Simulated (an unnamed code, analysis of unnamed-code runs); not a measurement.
## Local vibrational mode of the U centre (hydride ion on a halide site) in LiF (HSE06)

How near does this set-up come to the measured local vibrational mode? Subject: U centre (hydride ion on a halide site) in LiF. Set-up: HSE06, 32-site cell, PBE lattice, 420 eV, k: the zone centre alone, anharmonic cut. The model is a cell of 32 host atoms with 1 F taken out and 1 H put in. The frequencies come from force constants among the defect atom and its neighbours, with the masses of the isotopes named. Exact exchange opens the gap, stiffens bonds and lessens the self-interaction error, at many times the cost.

**The experiment.** Threefold local mode of H-: 1024 cm⁻¹, by infrared absorption (4.2-77 K) (quoted in “Electronic Absorption and Internal and External Vibrational Data of Atomic and Molecular Ions Doped in Alkali Halide Crystals (NSRDS-NBS 52)”, 1974, S. C. Jain, A. V. R. Warrier, S. K. Agarwal, quoting earlier work (1969)). Threefold local mode of D-: 746 cm⁻¹, by infrared absorption (4.2-77 K) (quoted in “Electronic Absorption and Internal and External Vibrational Data of Atomic and Molecular Ions Doped in Alkali Halide Crystals (NSRDS-NBS 52)”, 1974, S. C. Jain, A. V. R. Warrier, S. K. Agarwal, quoting earlier work (1969)). The runs below try to reproduce this.

Main program and level: unnamed code; plane-wave PAW DFT, HSE06; relaxation of all atoms of a defect supercell.

## Step 1: The starting structure

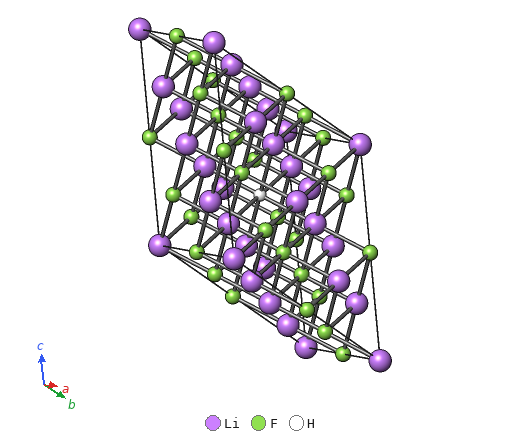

The starting structure, seen slightly off an axis (lithium purple, fluorine green, hydrogen white). Some periodic images of atoms are drawn too.

The cell holds 32 atoms: 16 Li, 15 F and 1 H. Its edges and angles: a = 7.044 Å, b = 7.044 Å, c = 7.044 Å, α = 109.5°, β = 109.5°, γ = 109.5°. It derives from LiF (space group Fm-3m). Nearest the centre at fractional (0.500, 0.500, 0.500): H27 at 0.00 Å, Li7 at 2.03 Å, Li12 at 2.03 Å, Li6 at 2.03 Å, Li16 at 2.03 Å, Li15 at 2.03 Å, Li10 at 2.03 Å, F30 at 2.88 Å.

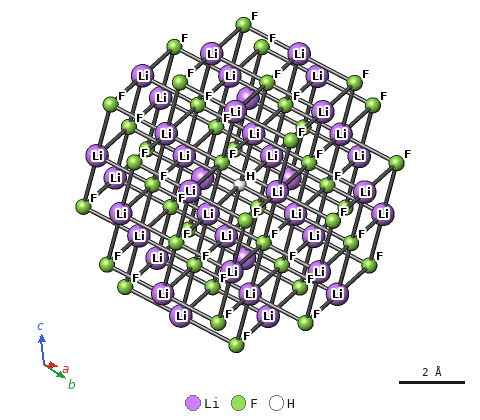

The atoms within 5 Å of the centre.

The host's primitive cell comes from a first run (plane-wave PAW DFT, PBE; relaxation of the host's cell and atoms): vectors of 2.876, 2.876 and 2.876 Å. That is 8.41 Å³ an atom, 2.9 % over the diffraction cell's volume. The supercell is built on it.

## Step 2: Relaxation, charge 0

Every later number rests on the structure around the defect, so the atoms are relaxed at the host's lattice first.

relax/input.yaml reads:

```yaml
relax:
  f_tol: 0.01
  max_steps: 80
  escape_saddle: false
crystal:
  lattice:
    - [-4.06712875, 4.06712875, 4.06712875]
    - [4.06712875, -4.06712875, 4.06712875]
    - [4.06712875, 4.06712875, -4.06712875]
  atoms:
    - { symbol: Li, position: [0.0, 0.0, 0.0] }
    - { symbol: Li, position: [0.0, 0.25, 0.75] }
    - { symbol: Li, position: [0.0, 0.5, 0.5] }
    - { symbol: Li, position: [0.0, 0.75, 0.25] }
    - { symbol: Li, position: [0.25, 0.0, 0.75] }
    - { symbol: Li, position: [0.25, 0.25, 0.5] }
    - { symbol: Li, position: [0.25, 0.5, 0.25] }
    - { symbol: Li, position: [0.25, 0.75, 0.0] }
    - { symbol: Li, position: [0.5, 0.0, 0.5] }
    - { symbol: Li, position: [0.5, 0.25, 0.25] }
    - { symbol: Li, position: [0.5, 0.5, 0.0] }
    - { symbol: Li, position: [0.5, 0.75, 0.75] }
    - { symbol: Li, position: [0.75, 0.0, 0.25] }
    - { symbol: Li, position: [0.75, 0.25, 0.0] }
    - { symbol: Li, position: [0.75, 0.5, 0.75] }
    - { symbol: Li, position: [0.75, 0.75, 0.5] }
    - { symbol: F, position: [0.0, 0.0, 0.5] }
    - { symbol: F, position: [0.0, 0.25, 0.25] }
    - { symbol: F, position: [0.0, 0.5, 0.0] }
    - { symbol: F, position: [0.0, 0.75, 0.75] }
    - { symbol: F, position: [0.25, 0.0, 0.25] }
    - { symbol: F, position: [0.25, 0.25, 0.0] }
    - { symbol: F, position: [0.25, 0.5, 0.75] }
    - { symbol: F, position: [0.25, 0.75, 0.5] }
    - { symbol: F, position: [0.5, 0.0, 0.0] }
    - { symbol: F, position: [0.5, 0.25, 0.75] }
    - { symbol: H, position: [0.5, 0.5, 0.5] }
    - { symbol: F, position: [0.5, 0.75, 0.25] }
    - { symbol: F, position: [0.75, 0.0, 0.75] }
    - { symbol: F, position: [0.75, 0.25, 0.5] }
    - { symbol: F, position: [0.75, 0.5, 0.25] }
    - { symbol: F, position: [0.75, 0.75, 0.0] }
basis:
  ecutwfc: 420
  xc_grid: 2
hamiltonian:
  xc: hse06
kpoints:
  mp_grid: { grid: [1, 1, 1] }
scf:
  occupations: { method: fermi_dirac, width: 0.01 }
  max_iter: 120
output:
  forces: true
checkpoint:
  write: "../relax.run"
  compress: false
  write_wavefunctions: true
  write_every: 100000
```

On the command line:

```bash
$ dft run input.yaml --threads 2 --pin off --max-ram 3768MiB --backend cpu --events-out ev --progress --plain --runs-dir out
```

Numbers of over 12 decimals in the logs are rounded to 6 here.

What it wrote:

```text
[... repeated set-up lines and file paths are left out, and long positions are rounded to six places ...]
exact exchange: scf.exx.singularity resolves to wigner_seitz, which cuts the screened interaction at the faces of the exchange supercell's Wigner-Seitz cell, so that each pair interacts once, at the shortest of its separations (the periodic images that this [...]
Engine: dft, x86_64-unknown-linux-gnu
Pseudopotentials: kind: paw
Pseudopotential: Li, paw, valence charge 3, recommended cutoff 420 eV (normal), Li.paw
Pseudopotential: F, paw, valence charge 7, recommended cutoff 420 eV (normal), F.paw
Pseudopotential: H, paw, valence charge 1, recommended cutoff 420 eV (normal), H.paw
Functional definition: HSE06
  parameter a = 0.25
  parameter omega = 0.11/bohr
  exchange = pbe_x - a*pbe_x_sr(omega) + a*exact_x_sr(omega)
  correlation = pbe_c
Crystal: 32 atoms, lattice volume = 269.106 Å³
Basis set: ecut = 420 eV, 5281 PW (Γ), exchange–correlation on 96×96×96 points (8 copies of the dense FFT grid, shifted against one another)
Bands: 109, of which v1, the nominal top of the filled ones, is band 77 counted from 1 (76 counted from 0)
Symmetry: 48 space group operations
Space group: Im-3m (ITA 229), of the structure as read, at distance tolerance 6.5e-5 Å
k-points: 1
Non-local potential: Li, projectors of the file, l = 0: 3, l = 1: 2, l = 2: 1
Non-local potential: F, projectors of the file, l = 0: 2, l = 1: 2, l = 2: 1
Non-local potential: H, projectors of the file, l = 0: 2, l = 1: 1
PAW form: soft (Blöchl's): semilocal exchange-correlation on the pseudo side does not see the compensation charge
PAW frozen core: F, regenerated for the run's functional, and the local potential with it (the file was generated under x = pbe(κ = 0.804, μ = 0.219515), c = pbe(β = 0.066725))
PAW one-centre angular grid: Li, 110 points (default); XC on 96 Gauss nodes
PAW one-centre angular grid: F, 110 points (default); XC on 64 Gauss nodes
PAW one-centre angular grid: H, 110 points (default); XC on 64 Gauss nodes
Initial density: superposition of atomic densities (neutral atoms: chi_scale 0, normalization atom), corrected by the library's trained network
Initial wavefunctions: pseudopotential atomic-orbital guess
Functional: x = pbe(κ = 0.804, μ = 0.219515), c = pbe(β = 0.066725), warm-up for x = pbe(κ = 0.804, μ = 0.219515) + 0.25 (exact − pbe) at short range (hse, ω = 0.207870 Å⁻¹), c = pbe(β = 0.066725); [...]
SCF iter   1: F=—  HF=-15463.770711 eV  |F-HF|=—  |Δ(HF+E_count)|=         —  Δρ=1.00e-3  dr2=2.04e-3  ethr=1.77e-3  ⟨swp⟩=8.0  Hψ=491  notcnv=0
preconditioner: auto → none  [insulator: Δε(μ)=7.198 eV  Ē_g=19.455 eV  σ=0.010 eV  W_gap=1.00  n_scr=78 (ndim 8)  ℏωp=25.0 eV  f_vac=0.000  D(μ)=0.00/eV (n_scr^D=0)]
SCF iter   2: F=—  HF=-15463.772320 eV  |F-HF|=—  |Δ(HF+E_count)|=   1.61e-3  Δρ=3.74e-4  dr2=2.23e-4  ethr=1.32e-6  ⟨swp⟩=12.0  Hψ=367  notcnv=0
iter 3 solved again at ethr=6.47e-9 eV; its pass at ethr=1.45e-7 eV (dr2=9.96e-6 eV) is discarded
SCF iter   3: F=—  HF=-15463.772868 eV  |F-HF|=—  |Δ(HF+E_count)|=   5.48e-4  Δρ=8.49e-5  dr2=9.76e-6  ethr=6.47e-9  ⟨swp⟩=3.0  Hψ=451  notcnv=0
SCF iter   4: F=—  HF=-15463.772914 eV  |F-HF|=—  |Δ(HF+E_count)|=   4.63e-5  Δρ=2.09e-5  dr2=7.24e-7  ethr=6.34e-9  ⟨swp⟩=3.0  Hψ=228  notcnv=0
SCF iter   5: F=-15463.772915 eV  HF=-15463.772915 eV  |F-HF|=7.98e-8  |Δ(HF+E_count)|=   1.09e-6  Δρ=5.10e-6  dr2=4.04e-8  ethr=4.70e-10  ⟨swp⟩=4.0  Hψ=253  notcnv=0
SCF 1 converged in 5 iterations: F = -15463.772915 eV  dr2 = 4.04e-8
  greatest PAW one-centre occupation: 1.000 electrons in one spin orbital (limit 2), on the Li atom at site 13 (counted from 0), in its partial waves of l = 0
Initial density: handed on by an earlier stage of this run
Initial wavefunctions: those handed on with the density
Functional: x = pbe(κ = 0.804, μ = 0.219515) + 0.25 (exact − pbe) at short range (hse, ω = 0.207870 Å⁻¹), c = pbe(β = 0.066725); HSE06 as pw.x's `hse` composes it (authors' and Libxc's form: `xc: wpbeh`)
Exchange kernel: α = 0.2500, screened, ω = 0.2079 Å⁻¹, Wigner–Seitz truncation, v(0) = 647.5240 eV·Å³, q-mesh 1×1×1, nearest image of the exchange supercell L = 7.04 Å, pair-density grid 30×30×30, without the augmentation charges, whose exchange is taken in [...]
Frozen-core exchange: fock
iter 1 solved again at ethr=6.97e-5 eV; its pass at ethr=1.00e-1 eV (dr2=1.07e-1 eV) is discarded
SCF iter   1: F=—  HF=-15463.062947 eV  |F-HF|=—  |Δ(HF+E_count)|=         —  Δρ=7.97e-3  dr2=1.69e-1  ethr=6.97e-5  ⟨swp⟩=4.0  Hψ=524  notcnv=0
SCF iter   2: F=—  HF=-15463.016784 eV  |F-HF|=—  |Δ(HF+E_count)|=   4.62e-2  Δρ=5.06e-3  dr2=1.98e-2  ethr=6.97e-5  ⟨swp⟩=4.0  Hψ=287  notcnv=0
SCF iter   3: F=—  HF=-15463.046175 eV  |F-HF|=—  |Δ(HF+E_count)|=   2.94e-2  Δρ=2.03e-3  dr2=7.12e-3  ethr=1.09e-5  ⟨swp⟩=4.0  Hψ=241  notcnv=0
SCF iter   4: F=—  HF=-15463.043980 eV  |F-HF|=—  |Δ(HF+E_count)|=   2.20e-3  Δρ=6.49e-4  dr2=8.35e-4  ethr=4.50e-6  ⟨swp⟩=2.0  Hψ=214  notcnv=0
SCF iter   5: F=—  HF=-15463.043810 eV  |F-HF|=—  |Δ(HF+E_count)|=   1.69e-4  Δρ=5.95e-5  dr2=1.02e-4  ethr=4.14e-7  ⟨swp⟩=3.0  Hψ=212  notcnv=0
SCF iter   6: F=—  HF=-15463.044464 eV  |F-HF|=—  |Δ(HF+E_count)|=   6.54e-4  Δρ=3.02e-4  dr2=1.58e-4  ethr=1.61e-9  ⟨swp⟩=5.0  Hψ=345  notcnv=0
SCF iter   7: F=-15463.044372 eV  HF=-15463.044412 eV  |F-HF|=3.94e-5  |Δ(HF+E_count)|=   5.27e-5  Δρ=1.12e-5  dr2=3.40e-6  ethr=1.61e-9  ⟨swp⟩=4.0  Hψ=293  notcnv=0
SCF 2 stopped early in 7 iterations: F = -15463.044372 eV  dr2 = 3.40e-6
  Residual-converged pass: ⟨swp⟩=3.0  Hψ=187  notcnv=0  max |occ|·‖R‖ = 6.5e-6 eV (tolerance 6.7e-6 eV)  dr2=3.39e-6  dr2_onsite=1.13e-8  max |Δocc| = 0.0e0
hybrid outer 1: dexx = +3.991e-2 eV, tail = 6.52e-5 eV
SCF iter   1: F=—  HF=-15463.045398 eV  |F-HF|=—  |Δ(HF+E_count)|=         —  Δρ=6.11e-5  dr2=6.89e-6  ethr=2.12e-7  ⟨swp⟩=4.0  Hψ=294  notcnv=0
SCF iter   2: F=—  HF=-15463.045397 eV  |F-HF|=—  |Δ(HF+E_count)|=   1.60e-6  Δρ=1.68e-5  dr2=2.23e-7  ethr=3.84e-9  ⟨swp⟩=4.0  Hψ=221  notcnv=0
SCF iter   3: F=-15463.045397 eV  HF=-15463.045397 eV  |F-HF|=8.04e-8  |Δ(HF+E_count)|=   7.94e-7  Δρ=7.92e-6  dr2=8.75e-8  ethr=7.77e-11  ⟨swp⟩=4.0  Hψ=270  notcnv=0
SCF 3 converged in 3 iterations: F = -15463.045397 eV  dr2 = 8.75e-8
  Residual-converged pass: ⟨swp⟩=3.0  Hψ=166  notcnv=0  max |occ|·‖R‖ = 2.5e-6 eV (tolerance 3.6e-6 eV)  dr2=8.78e-8  dr2_onsite=1.22e-8  max |Δocc| = 0.0e0
hybrid outer 2: dexx = +9.151e-7 eV, tail = 2.18e-7 eV, Δε = 8.66e-4 eV (about 5.14e-5 eV left of the loop's levels), ΔF = 4.66e-4 eV/Å (tail 4.26e-4)
relax step   1: F+E_penalty+E_count = -15463.04539755 eV  Δ(F+E_penalty+E_count) = +0.000e0 eV  max|allowed force component| = 1.022e-1 eV/Å  Δτ_max = 0.0000 Å  (15 SCF iters, accepted)
[... the SCF cycles and remarks between the steps are left out from here to the last step ...]
relax step   2: F+E_penalty+E_count = -15463.04940798 eV  Δ(F+E_penalty+E_count) = -4.010e-3 eV  max|allowed force component| = 4.961e-2 eV/Å  Δτ_max = 0.0087 Å  (7 SCF iters, dr2 threshold 6.53e-7 eV, accepted)
relax step   3: F+E_penalty+E_count = -15463.05108797 eV  Δ(F+E_penalty+E_count) = -1.680e-3 eV  max|allowed force component| = 3.194e-3 eV/Å  Δτ_max = 0.0102 Å  (11 SCF iters, dr2 threshold 1.54e-7 eV, accepted)
iter 1 solved again at ethr=8.46e-12 eV; its pass at ethr=1.00e-1 eV (dr2=1.30e-8 eV) is discarded
SCF iter   1: F=—  HF=-15463.051088 eV  |F-HF|=—  |Δ(HF+E_count)|=         —  Δρ=5.07e-6  dr2=1.50e-8  ethr=8.46e-12  ⟨swp⟩=6.0  Hψ=394  notcnv=0
SCF iter   2: F=-15463.051088 eV  HF=-15463.051088 eV  |F-HF|=2.90e-9  |Δ(HF+E_count)|=   7.80e-9  Δρ=2.46e-6  dr2=4.41e-9  ethr=8.46e-12  ⟨swp⟩=2.0  Hψ=186  notcnv=0
SCF 9 converged in 2 iterations: F = -15463.051088 eV  dr2 = 4.41e-9
  Residual-converged pass: ⟨swp⟩=2.0  Hψ=176  notcnv=0  max |occ|·‖R‖ = 1.9e-6 eV (tolerance 6.7e-6 eV)  dr2=4.42e-9  dr2_onsite=6.57e-11  max |Δocc| = 0.0e0
hybrid outer 1: dexx = +3.820e-11 eV, tail = 6.25e-9 eV
SCF iter   1: F=—  HF=-15463.051088 eV  |F-HF|=—  |Δ(HF+E_count)|=         —  Δρ=2.46e-6  dr2=3.09e-9  ethr=2.89e-11  ⟨swp⟩=5.0  Hψ=221  notcnv=0
SCF iter   2: F=-15463.051088 eV  HF=-15463.051088 eV  |F-HF|=8.22e-10  |Δ(HF+E_count)|=   2.27e-9  Δρ=1.21e-6  dr2=7.30e-10  ethr=2.01e-12  ⟨swp⟩=2.0  Hψ=186  notcnv=0
SCF 10 converged in 2 iterations: F = -15463.051088 eV  dr2 = 7.30e-10
  Residual-converged pass: ⟨swp⟩=2.0  Hψ=183  notcnv=0  max |occ|·‖R‖ = 6.5e-7 eV (tolerance 1.4e-6 eV)  dr2=7.36e-10  dr2_onsite=1.60e-11  max |Δocc| = 0.0e0
hybrid outer 2: dexx = +8.868e-12 eV, tail = 1.49e-9 eV, Δε = 9.64e-6 eV (about 3.69e-5 eV left of the loop's levels), ΔF = 7.75e-6 eV/Å (tail 3.73e-5)
relax step   4: F+E_penalty+E_count = -15463.05108798 eV  Δ(F+E_penalty+E_count) = -1.091e-9 eV  max|allowed force component| = 3.116e-3 eV/Å  Δτ_max = 0.0000 Å  (4 SCF iters, accepted)
hybrid SCF converged: 2 outer / 4 inner (+0 warm-up), last move |dexx| = 8.87e-12 eV, tail = 1.49e-9 eV
Stability not checked: this state was not tested for a lower state beside it, because the functional holds exact exchange (a hybrid, or Hartree-Fock), whose exchange loop this test does not read (fock_operator; see scf.lower_state_search)
Free energy (F): -15463.051088 eV
Harris-Foulkes:  -15463.051088 eV  (|F-HF|=8.22e-10)
Internal energy: -15463.051088 eV  (E = F + TS)
E sigma→0 (E₀):  -15463.051088 eV
Fermi energy:    5.969361 eV
--- Per-component energies (eV) ---
  E_band       = -2289.295227
  E_kinetic    = 3517.709163
  E_local      = -10234.447481  (includes V_loc(G=0)·N_el)
  E_nonlocal   = 552.275313
  E_hartree    = 3636.219614
  E_xc         = -1121.513251
  E_vxc        = -1426.262180  (∫ρ·V_xc dr)
  E_exx        = -588.423174  (= α·E_x^exact, valence–valence)
  E_paw        = -3039.042262  (= ΣΔE_a)
  E_vpaw       = -794.195126  (= ΣTr[D̂ρ^β])
  E_aug_tail   = 0.032365  (compensation charges beyond the density's cutoff)
  E_ewald      = -8185.408409
  E_core_change = -0.452968  (= ΣΔE_core)
  E_smearing   = -0.000000  (= −TS)
  E_closure    = 0.000002  (closes the sum)
  Σ components = -15463.051088   (vs F -15463.051088, Δ=1.82e-12)
--- Forces (eV/Å), atoms counted from 1 ---
  atom   1  Li     0.00000000    -0.00000000     0.00000000
  atom   2  Li    -0.00000000     0.00000000     0.00000000
  atom   3  Li    -0.00000000     0.00000000    -0.00000000
  atom   4  Li     0.00000000     0.00000000    -0.00000000
  atom   5  Li    -0.00000000     0.00000000     0.00000000
  atom   6  Li     0.00000000    -0.00000000    -0.00076120
  atom   7  Li     0.00000000    -0.00076120     0.00000000
  atom   8  Li    -0.00000000    -0.00000000     0.00000000
  atom   9  Li    -0.00000000     0.00000000     0.00000000
  atom  10  Li    -0.00076120    -0.00000000     0.00000000
  atom  11  Li    -0.00000000    -0.00000000    -0.00000000
  atom  12  Li     0.00076120    -0.00000000     0.00000000
  atom  13  Li    -0.00000000     0.00000000    -0.00000000
  atom  14  Li    -0.00000000     0.00000000     0.00000000
  atom  15  Li     0.00000000     0.00076120    -0.00000000
  atom  16  Li     0.00000000     0.00000000     0.00076120
  atom  17  F     -0.00000000     0.00000000    -0.00000000
  atom  18  F      0.00000000    -0.00311553    -0.00311553
  atom  19  F     -0.00000000     0.00000000    -0.00000000
  atom  20  F      0.00000000     0.00311553     0.00311553
  atom  21  F     -0.00311553     0.00000000    -0.00311553
  atom  22  F     -0.00311553    -0.00311553     0.00000000
  atom  23  F      0.00311553    -0.00000000    -0.00311553
  atom  24  F      0.00311553    -0.00311553     0.00000000
  atom  25  F      0.00000000     0.00000000    -0.00000000
  atom  26  F      0.00000000     0.00311553    -0.00311553
  atom  27  H     -0.00000000     0.00000000    -0.00000000
  atom  28  F      0.00000000    -0.00311553     0.00311553
  atom  29  F      0.00311553    -0.00000000     0.00311553
  atom  30  F     -0.00311553     0.00311553    -0.00000000
  atom  31  F     -0.00311553     0.00000000     0.00311553
  atom  32  F      0.00311553     0.00311553     0.00000000
  max |Σ_I F_I| component: 2.17e-18 eV/Å
--- Band table (eV) ---
  k-point 0: bands = ["-44.2007", "-44.1680", "-44.1680", "-44.1680", [... 91 left out ...] "16.5652", "16.8317", "16.8317", "16.8317"]
  guard bands above this table: 10 of the run's 109 bands. The solve was not asked for them (output.publish_guard_bands: true or output.eigenvalues: true publishes all)
--- Relaxed structure (4 steps of the walk, 4 accepted, 0 SCFs on fresh bases) ---
  F+E_penalty+E_count = -15463.05108798 eV   max|allowed force component| = 3.116e-3 eV/Å
  atoms:
    - { symbol: Li, position: [0, 0, 0] }
    - { symbol: Li, position: [0.0, 0.25, 0.75] }
    - { symbol: Li, position: [0, 0.5, 0.5] }
    - { symbol: Li, position: [0.0, 0.75, 0.25] }
    - { symbol: Li, position: [0.25, 0.0, 0.75] }
    - { symbol: Li, position: [0.247668, 0.247668, 0.5] }
    - { symbol: Li, position: [0.247668, 0.5, 0.247668] }
    - { symbol: Li, position: [0.25, 0.75, 0.0] }
    - { symbol: Li, position: [0.5, 0, 0.5] }
    - { symbol: Li, position: [0.5, 0.247668, 0.247668] }
    - { symbol: Li, position: [0.5, 0.5, 0] }
    - { symbol: Li, position: [0.5, 0.752332, 0.752332] }
    - { symbol: Li, position: [0.75, 0.0, 0.25] }
    - { symbol: Li, position: [0.75, 0.25, 0.0] }
    - { symbol: Li, position: [0.752332, 0.5, 0.752332] }
    - { symbol: Li, position: [0.752332, 0.752332, 0.5] }
    - { symbol: F, position: [0.0, 0.0, 0.5] }
    - { symbol: F, position: [-0.000379, 0.249810, 0.249810] }
    - { symbol: F, position: [0.0, 0.5, 0.0] }
    - { symbol: F, position: [0.000379, 0.750190, 0.750190] }
    - { symbol: F, position: [0.249810, -0.000379, 0.249810] }
    - { symbol: F, position: [0.249810, 0.249810, -0.000379] }
    - { symbol: F, position: [0.249810, 0.5, 0.750190] }
    - { symbol: F, position: [0.249810, 0.750190, 0.5] }
    - { symbol: F, position: [0.5, 0.0, 0.0] }
    - { symbol: F, position: [0.5, 0.249810, 0.750190] }
    - { symbol: H, position: [0.5, 0.5, 0.5] }
    - { symbol: F, position: [0.5, 0.750190, 0.249810] }
    - { symbol: F, position: [0.750190, 0.000379, 0.750190] }
    - { symbol: F, position: [0.750190, 0.249810, 0.5] }
    - { symbol: F, position: [0.750190, 0.5, 0.249810] }
    - { symbol: F, position: [0.750190, 0.750190, 0.000379] }
```

Elapsed: 32 s, on 2 threads of AMD EPYC 7B13 (Zen 3), shared host; peak memory 0.65 GiB.

The steps of the relaxation:

```
step  energy less that of the first step (eV)  largest force component (eV/Å)
   1                                   0.0000                          0.1022
   2                                  -0.0040                          0.0496
   3                                  -0.0057                          0.0032
   4                                  -0.0057                          0.0031
```

The run keeps the 48 symmetry operations that it works with, so distortions that break them were not tested.

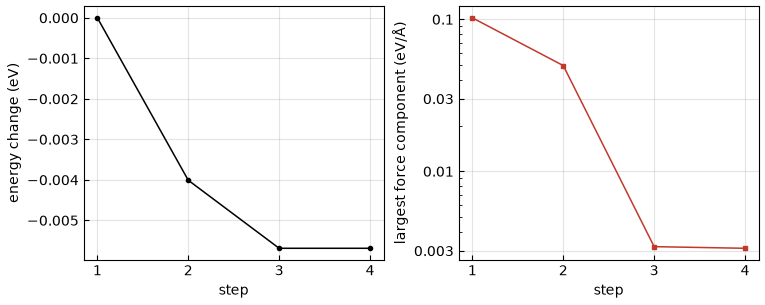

Energy and largest force along the relaxation.

The atoms that moved most (Å):

```
atom      dx      dy      dz  length
Li16   0.000   0.000   0.019   0.019
Li15   0.000   0.019   0.000   0.019
Li12   0.019   0.000   0.000   0.019
 Li7   0.000  -0.019   0.000   0.019
Li10  -0.019   0.000   0.000   0.019
 Li6   0.000   0.000  -0.019   0.019
```

The relaxed structure:

```xyz
32
Lattice="-4.0671 4.0671 4.0671 4.0671 -4.0671 4.0671 4.0671 4.0671 -4.0671" Properties=species:S:1:pos:R:3 pbc="T T T"
Li    0.0000    0.0000    0.0000
Li    4.0671    2.0336   -2.0336
Li    4.0671    0.0000    0.0000
Li    4.0671   -2.0336    2.0336
Li    2.0336    4.0671   -2.0336
Li    2.0336    2.0336   -0.0190
Li    2.0336   -0.0190    2.0336
Li    2.0336   -2.0336    4.0671
Li    0.0000    4.0671    0.0000
Li   -0.0190    2.0336    2.0336
Li    0.0000    0.0000    4.0671
Li    4.0861    2.0336    2.0336
Li   -2.0336    4.0671    2.0336
Li   -2.0336    2.0336    4.0671
Li    2.0336    4.0861    2.0336
Li    2.0336    2.0336    4.0861
F     2.0336    2.0336   -2.0336
F     2.0336   -0.0015   -0.0015
F     2.0336   -2.0336    2.0336
F     6.1007    0.0015    0.0015
F    -0.0015    2.0336   -0.0015
F    -0.0015   -0.0015    2.0336
F     4.0687    2.0336   -0.0015
F     4.0687   -0.0015    2.0336
F    -2.0336    2.0336    2.0336
F     2.0336    4.0687   -0.0015
H     2.0336    2.0336    2.0336
F     2.0336   -0.0015    4.0687
F     0.0015    6.1007    0.0015
F    -0.0015    4.0687    2.0336
F    -0.0015    2.0336    4.0687
F     0.0015    0.0015    6.1007
```

Neighbours of H27 at the end:

```
atom  distance (Å)
 Li7         2.053
Li10         2.053
 Li6         2.053
Li16         2.053
Li15         2.053
Li12         2.053
 F22         2.878
 F21         2.878
 F29         2.878
 F32         2.878
 F23         2.878
 F20         2.878
 F18         2.878
 F28         2.878
 F30         2.878
 F31         2.878
```

This step gave:

```
free energy : -15463.0511 eV
```

First to last step the energy falls by 0.006 eV; the largest move, 0.019 Å, is that of Li12 and 5 other atoms alike.

(Continued in part 2 of 2.)

[Logs are printed without paths, hosts, clocks, repeated set-up lines and the standing remarks that a program may print on its own settings, such as how far it seeks lower states.]

[Hosts, paths, dates, database ids (printed as entryN), source tags and the programs' standing remarks are cut or masked in the printed files.]

[For some hosts the program warned that the k-mesh of the response run may be too coarse for force constants and the static dielectric constant; such warnings are not shown here.]
